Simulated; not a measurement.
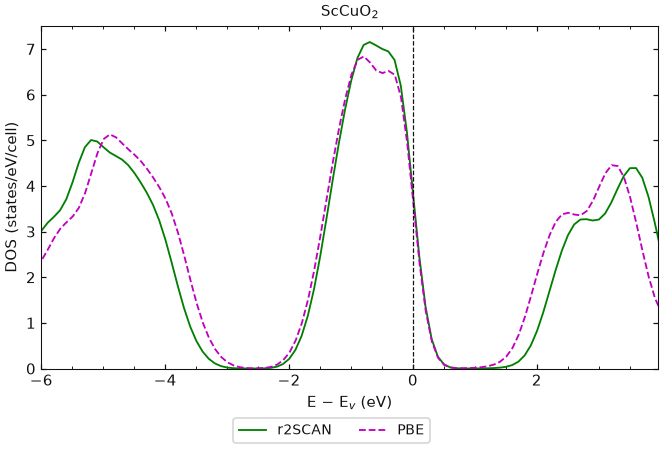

Total densities of states of ScCuO2, space group C2/m, 4 atoms in the primitive cell, relaxed with r2SCAN, then under −1.5 % uniaxial x strain (a = 5.25 Å, b = 5.25 Å, c = 5.26 Å, α = 35.08°, β = 35.08°, γ = 34.69°), by two methods on the same cell. The DOS curves are built from the levels of the k mesh with Gaussians 0.55 eV wide, which also blur the band edges; ripples of that width can come from the mesh. Each is counted from its own valence-band top.

### How do the methods compare?

r2SCAN gives a gap of 1.41 eV and PBE gives a gap of 0.96 eV.

Settings. r2SCAN: built-in PAW set, no spin polarisation, no spin-orbit coupling, 10×10×10 k mesh, 500 eV cutoff, fixed occupations. PBE: built-in PAW set, no spin polarisation, no spin-orbit coupling, 10×10×10 k mesh, 420 eV cutoff, Fermi-Dirac smearing of 0.02 eV.

Gaps are the smallest over all k points computed. The cell is at 7 GPa in PBE and 3 GPa in r2SCAN. LDA, GGA and most meta-GGA functionals understate gaps. The cell was built by a generator and needn't be a form met in nature. r2SCAN: the PAW data sets were made with another functional.

Wall times with 4 atoms in the input: r2SCAN single point, 10 s on 4 threads of Arm Neoverse V1; PBE single point, 20 s on 2 threads of Arm Neoverse N1. Each time covers all that its run computed. The hosts were shared, so the times are rough. The program was a development build.
